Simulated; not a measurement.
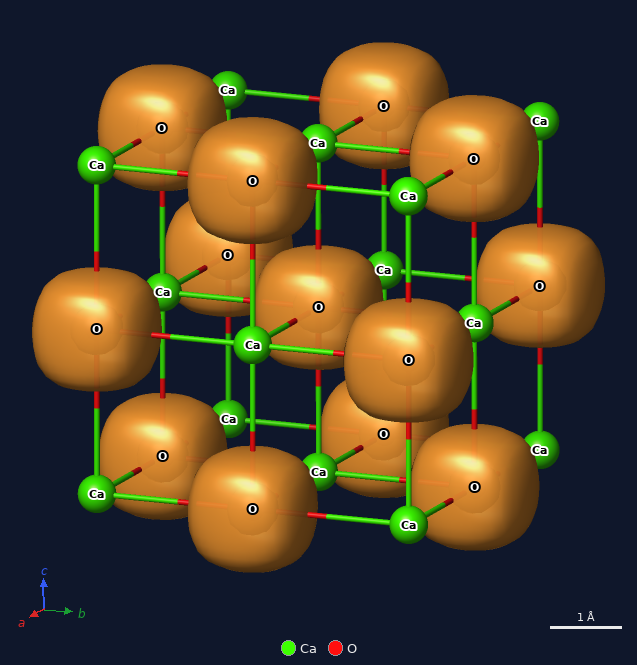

Figure 1: CaO. Isosurface of the ELF at 0.7 (orange), seen slightly off an axis. Only the valence region is drawn (cores and ρ < 0.01 e/Å³ removed). Sticks mark near contacts.

Space group R-3m; started from the rocksalt prototype, which need not be the ambient phase; changed on purpose from its base cell (shear 111 strain +0.4%).

The calculation used an electronic-structure code, DFT, r2SCAN, plane waves, PAW.

Q: Where are the electrons localised?

A: At this value the surface marks out four regions wrapped around O (the valence shell of each), counted in one cell of 8 atoms. Any copies at cell faces, edges or corners count once. Profiles from the grid: Ca–O (2.40 Å): the ELF is about 0.10 at the midpoint: an ionic contact with no shared pair.

The r2SCAN single point behind this (2 atoms in its input) took 3.7 s of wall time on 4 threads (processor not recorded). The program was a development build.
